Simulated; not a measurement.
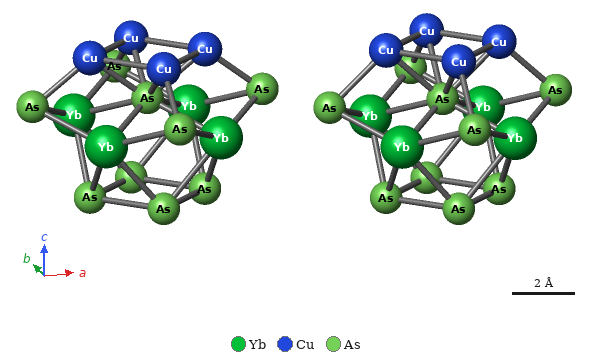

Two geometries of crystalline YbCuAs₂ (a generated structure, set up in P4/nmm) (coarse preliminary run), drawn at one scale. One is the start of a relaxation, the other its converged end. A ball-and-stick model of the atoms within 4.2 Å of the atom that moves most (axes of the cell of the calculation), seen slightly off an axis.

Computed with DFT PBEsol, scalar-relativistic, plane waves, PAW. Set-up: plane-wave cutoff 420 eV; k-point mesh 6 × 6 × 2; occupations gaussian; smearing width 0.1 eV; no spin polarisation; cell and atoms relaxed; force threshold 0.05 eV/Å; at most 80 steps.

### Which of the two is the end point?

The left one is the relaxed one. After 3 accepted moves (4 points after the start) the energy has fallen by 0.522 eV per cell of the calculation. The largest force component goes from 1.4 to 0.025 eV/Å. Pressure: −2.58 GPa at the start and −0.09 GPa at the end. At 1 point the geometry stayed and the basis and grid were re-selected for the new cell (energy shift of 0.9 meV per cell of the calculation at most each time). The largest moves relative to the cell, 0.19 Å, are those of As atoms. By element the largest moves are As 0.19 Å, Yb 0.13 Å. Cu stays in place. The drawn cell changes as follows: a = b 3.820 → 3.883 Å (+1.6 %), c 9.953 → 9.428 Å (−5.3 %); the volume changes by −2.2 %. Near-neighbour distances that change, for instance: Cu–Yb 3.341 → 3.136 Å, As–Cu 2.614 → 2.452 Å, As–Yb 2.866 → 2.910 Å, As–As 2.701 → 2.745 Å. The space group stays P4/nmm (No. 129).

Limits of the set-up: 4f states are treated without a Hubbard U.

Cost: the PBEsol cell relaxation behind this (8 atoms in its input) took 15 s on 8 threads of Intel Xeon Platinum 8488C (Sapphire Rapids), with a peak memory of 1.1 GiB. The command was `dft run input.yaml --threads 8 --pin off --max-ram 14336MiB --backend cpu --events-out ev --progress --plain --runs-dir out`. The host was shared with other jobs. The program was a development build.
